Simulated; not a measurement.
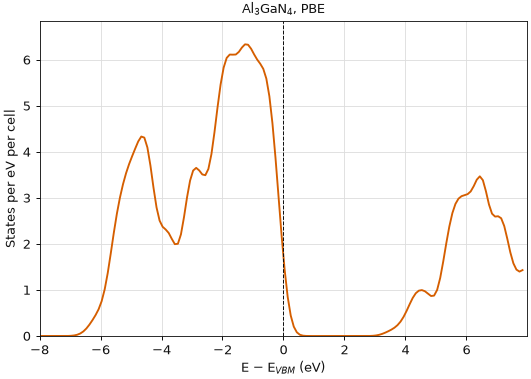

Density of states. Energies are counted from the top of the valence band. The DOS curve is built from the levels of the k mesh with Gaussians 0.55 eV wide, which also blur the band edges; ripples of that width can come from the mesh.

System: Al₃GaN₄ (ordered alloy on zincblende lattice), space group P-43m, 8 atoms in the cell, relaxed with r2SCAN.

Space group P-43m (No. 215). a = 4.401 Å, b = 4.401 Å, c = 4.401 Å, α = 90.00°, β = 90.00°, γ = 90.00°
| atom | site | symmetry | x | y | z |
| --- | --- | --- | --- | --- | --- |
| Al | 3d | -42.m | 0.5000 | 0.0000 | 0.0000 |
| N | 4e | .3m | 0.7555 | 0.2445 | 0.2445 |
| Ga | 1b | -43m | 0.5000 | 0.5000 | 0.5000 |

Level of theory: PBE, built-in PAW set, no spin polarisation, no spin-orbit coupling, 6×6×6 k mesh, 420 eV cutoff, Fermi-Dirac smearing of 0.02 eV.

Q: Is there a gap at the Fermi level, and how wide?

A: There is a gap; over the k points computed it is 3.45 eV (direct to within 0.02 eV).

LDA, GGA and most meta-GGA functionals understate gaps. The cell is at 5 GPa in this functional. The cell was built by a generator and needn't be a form met in nature.

Run time: the PBE band structure behind this (8 atoms in its input) took 2.6 s on 4 threads of Intel Xeon Platinum 8488C (Sapphire Rapids), with a peak memory of 0.43 GiB. The command was `dft run input.yaml --threads 4 --pin off --max-ram 6451MiB --backend cpu --events-out ev --progress --plain --runs-dir out`. The host was shared with other jobs. The program was a development build.
